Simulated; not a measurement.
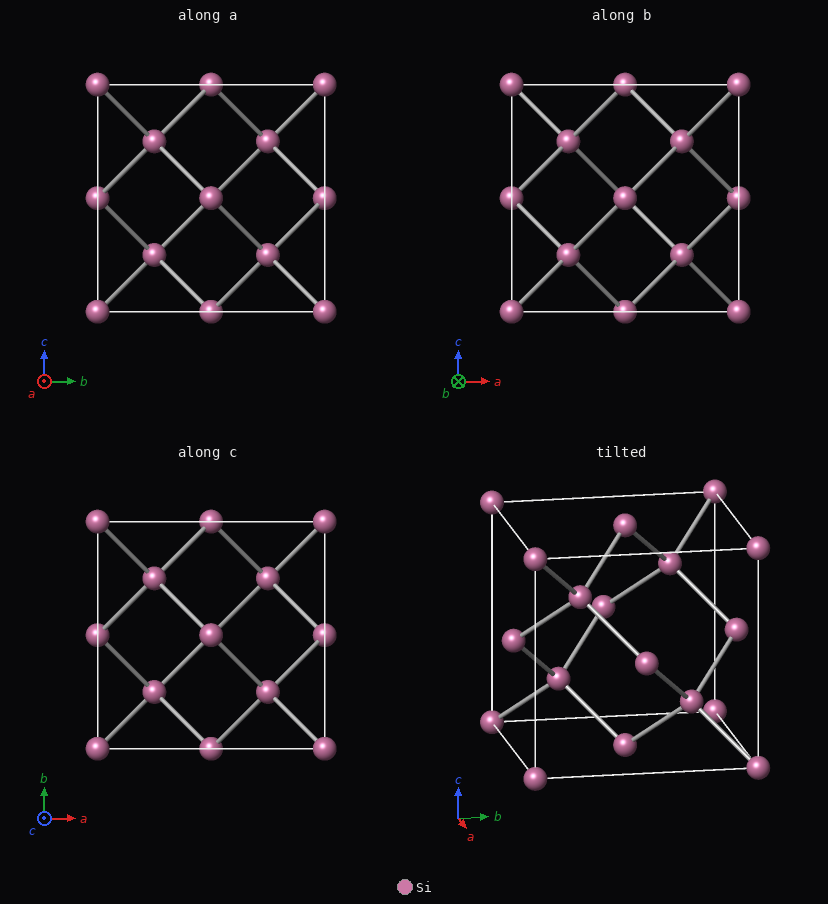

Structure drawing (ball-and-stick), viewed along the a axis, along the b axis, along the c axis and slightly off an axis. Lines trace the edges of the conventional unit cell.

Lattice parameters: a = 5.4442 Å, b = 5.4442 Å, c = 5.4442 Å, α = 90.000°, β = 90.000°, γ = 90.000°.

> From the views, write a CIF with its space group and independent sites.

```cif
data_structure
_symmetry_space_group_name_H-M 'F d -3 m :1'
_symmetry_Int_Tables_number 227
_cell_length_a 5.4442
_cell_length_b 5.4442
_cell_length_c 5.4442
_cell_angle_alpha 90.000
_cell_angle_beta 90.000
_cell_angle_gamma 90.000
_cell_volume 161.37
loop_
_atom_site_label
_atom_site_type_symbol
_atom_site_symmetry_multiplicity
_atom_site_Wyckoff_symbol
_atom_site_fract_x
_atom_site_fract_y
_atom_site_fract_z
_atom_site_occupancy
Si1 Si 8 a 0.0000 0.5000 0.5000 1
```

Its origin is a structure type filled with this element by a generator (whether the element takes this form wasn't checked). Earlier steps of the study may have refined or changed the cell and positions. The program was used for an electronic-structure calculation on it.

Cost: the run behind this (2 atoms in its input) took 10 s of wall time on 2 threads of AMD EPYC 7R13 (Zen 3), with a peak memory of 0.88 GiB. The command was `dft run input.yaml --threads 2 --pin off --max-ram 29491MiB --backend cpu --events-out ev --progress --plain --runs-dir out`. The host was shared with other jobs. The program was a development build.
